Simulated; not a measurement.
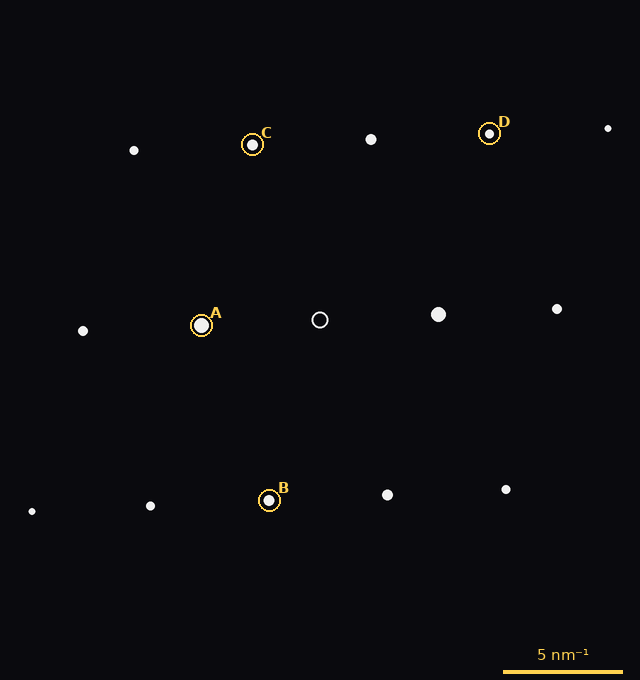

Computed electron diffraction pattern, 200 kV, single scattering only, B = 0.8 Å². The zone axis points towards the electron source and the pattern is seen from the source side.

Crystal: PaH₃, space group Fm-3m (No. 225), a = 5.65 Å. Structure: the input geometry of an electronic-structure calculation (not necessarily at equilibrium); the starting structure was generated, so it need not be a known form of this composition.

```
Pa H
1.0
     5.64956    0.00000    0.00000
     0.00000    5.64956    0.00000
     0.00000    0.00000    5.64956
Pa H
4 12
Cartesian
  0.0000 0.0000 0.0000
  0.0000 2.8248 2.8248
  2.8248 0.0000 2.8248
  2.8248 2.8248 0.0000
  2.8248 0.0000 0.0000
  1.4124 4.2372 4.2372
  1.4124 1.4124 4.2372
  2.8248 2.8248 2.8248
  1.4124 1.4124 1.4124
  1.4124 4.2372 1.4124
  0.0000 0.0000 2.8248
  4.2372 4.2372 1.4124
  4.2372 1.4124 1.4124
  0.0000 2.8248 0.0000
  4.2372 1.4124 4.2372
  4.2372 4.2372 4.2372
```

Spot A is indexed -2 2 0 and spot B -2 0 4.

**Index the other marked spots.**

C = A − B = 0 2 -4 (d = 1.263 Å). D = −A − B = 4 -2 -4 (d = 0.942 Å).

**Which zone axis is this?**

The cross product of A and B is parallel to [221]; every spot obeys hu + kv + lw = 0.

**What are the spacings of A and B and the angle between them?**

d(A) = 1.997 Å, d(B) = 1.263 Å, and the angle is 71.6°.

Time and hardware: the PBE+U single point behind this (4 atoms in its input) needed 5.8 s (wall time) on 2 threads (processor not recorded). The command was `dft run input.yaml --threads 2 --pin off --max-ram 2662MiB --backend cpu --events-out ev --progress --plain --runs-dir out`. The program was a development build.
